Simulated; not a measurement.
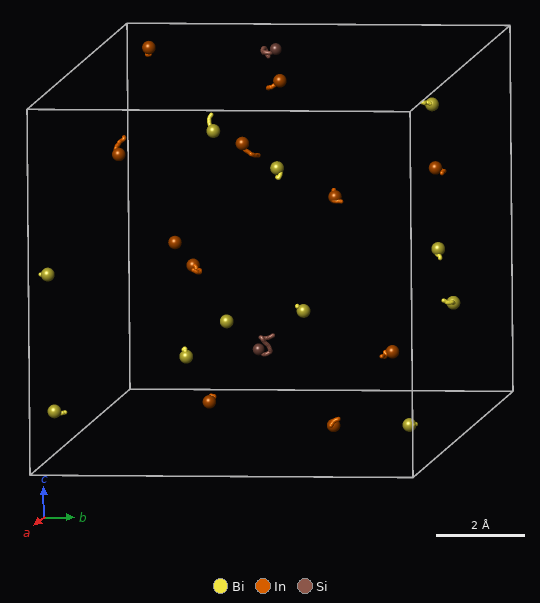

Molecular dynamics of an amorphous cell of composition In11Si2Bi11 (24 atoms in the cell), 120 fs long. Dots mark each atom's position at evenly spaced times, in the colour of its element; spheres stand at the starting positions. Seen slightly off an axis in the simulation cell.

Level of theory: DFT PBE, scalar-relativistic, plane waves, PAW. Run with plane-wave cutoff 420 eV; k-point mesh 1 × 1 × 1; Fermi-Dirac smearing 0.0862 eV; set temperature 1000 K; time step 3 fs.

Describe the motion.

Answer. Root-mean-square distances from the starting positions over the second half, with the common drift of all atoms taken out: Si 0.34 Å, In 0.26 Å, Bi 0.20 Å. The run lasts only 120 fs, too short to tell vibration from diffusion. Over the second half the temperature averages 1089 K (spread ±124 K). The potential energy is still drifting at the end, so the run hasn't reached equilibrium. The potential energy in the second half lies on average 56.1 meV per atom below the first frame. The mean pressure there is 4.7 GPa.

Timing: the PBE dynamics run behind this (24 atoms in its input) needed 5.6 min (wall time) on 2 threads of Arm Neoverse V1, with a peak memory of 1 GiB. The command was `dft run input.yaml --threads 2 --pin off --max-ram 5120MiB --backend cpu --events-out ev --progress --plain --runs-dir out`. The host was shared, and the program was a development build.
